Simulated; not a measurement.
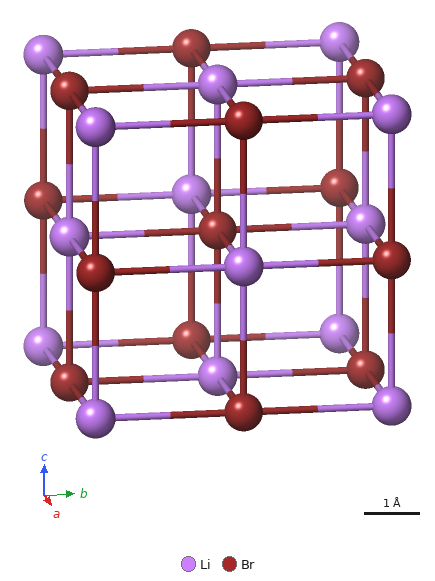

Lattice vibrations of crystalline LiBr (a generated structure), space group Fm-3m (No. 225), at the zone centre. The picture is a ball-and-stick view of the conventional cell (4 times the calculation's cell), seen slightly off an axis. Lengths and directions refer to the drawn axes.

Computed with DFT PBE, scalar-relativistic, plane waves, PAW.

The input:
```yaml
crystal:
  lattice:
    - [0.0, 2.7555047225, 2.7555047225]
    - [2.7555047225, 0.0, 2.7555047225]
    - [2.7555047225, 2.7555047225, 0.0]
  atoms:
    - { symbol: Li, position: [0.0, 0.0, 0.0] }
    - { symbol: Br, position: [0.5, 0.5, 0.5] }
basis:
  ecutwfc: 420
kpoints:
  mp_grid: { grid: [8, 8, 8] }
hamiltonian:
  xc: pbe
scf:
  occupations: { method: fixed }
output:
  eigenvalues: true
phonons:
  method: dfpt
  dielectric: true
  rigid_motions: translations
  eigenvectors: true
  qmesh: [4, 4, 4]
  temperatures: { t_max: 1000, t_step: 100 }
  qpath:
    path:
      - [[0.0, 0.0, 0.0], [0.5, 0.0, 0.5], [0.625, 0.25, 0.625]]
      - [[0.375, 0.375, 0.75], [0.0, 0.0, 0.0], [0.5, 0.5, 0.5], [0.5, 0.25, 0.75], [0.5, 0.0, 0.5]]
    npoints: 8
```

Run as
```bash
dft run input.yaml --threads 1 --pin off --max-ram 2560MiB --backend cpu --events-out ev --progress --plain --runs-dir out
```

Frequencies are those without the non-analytic (LO–TO) term.

Q: Give the spectrum at this point.

A: The calculation's cell holds 2 atoms, so there are 3 optical modes, in 1 level. The optical modes span T₁u. No level is unstable.

```csv
level,symmetry,frequency (cm⁻¹),activity
1,T₁u,141,infrared-active
```

The displacement patterns (one member of each degenerate set):

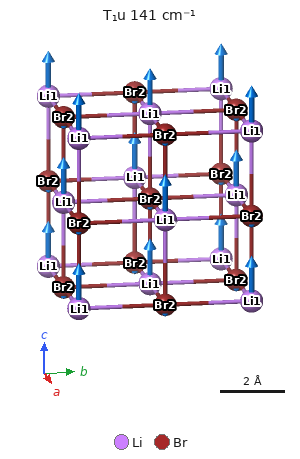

Time and hardware: the PBE phonon run behind this took 2.1 min of wall time on one thread of Arm Neoverse V2, with a peak memory of 0.67 GiB. The host was shared, so the time is rough. The program was a development build.
